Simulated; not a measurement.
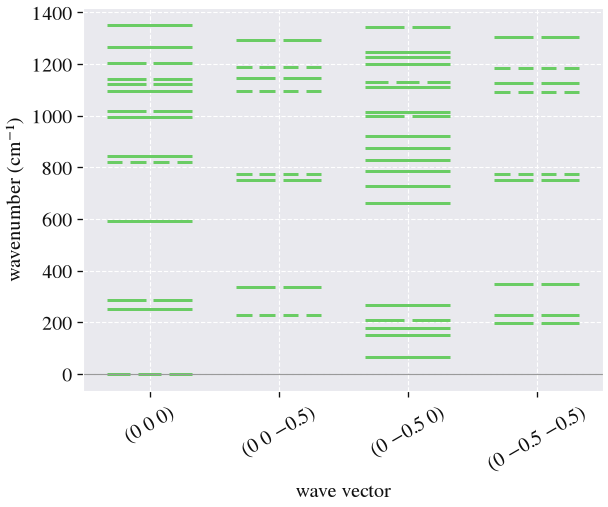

The figure shows the phonon frequencies at several wave vectors (in fractions of the reciprocal vectors of the given cell). Imaginary frequencies are drawn as negative.

Computed with an electronic-structure code: harmonic phonon frequencies at the irreducible points of a q mesh with atoms at rest in the given cell, q in fractions of the reciprocal cell vectors, no long-range term at q = 0, imaginary frequencies are negative, the first points where there are many; plane waves with PAW datasets. Level: PBE, no spin polarisation.

### For which of these solids was it computed?
A. BAs, F-43m (No. 216), 13.9 Å³/atom
B. ScH₃, P6_3/m (No. 176), 9.1 Å³/atom
C. LiBH₄, Cc (No. 9), 8.5 Å³/atom
D. BaS, P-6m2 (No. 187), 32.8 Å³/atom

B, ScH₃: modes from 0.0 to 1351.3 cm⁻¹. The others give: BaS, modes from 0.0 to 250.8 cm⁻¹; BAs, modes from 0.0 to 712.6 cm⁻¹; LiBH₄, modes from 0.0 to 2433.1 cm⁻¹.

For BaS, limits of the calculation: response not fully shown to be converged on the k mesh.

For LiBH₄, limits of the calculation: vibrations at or below zero.

Time and hardware: 4 timed runs behind this (PBE phonon) took 4.9 to 13 min of wall time each, on one thread of Arm Neoverse V1 or Arm Neoverse V2. The hosts were shared, so the times are rough. The program was a development build.
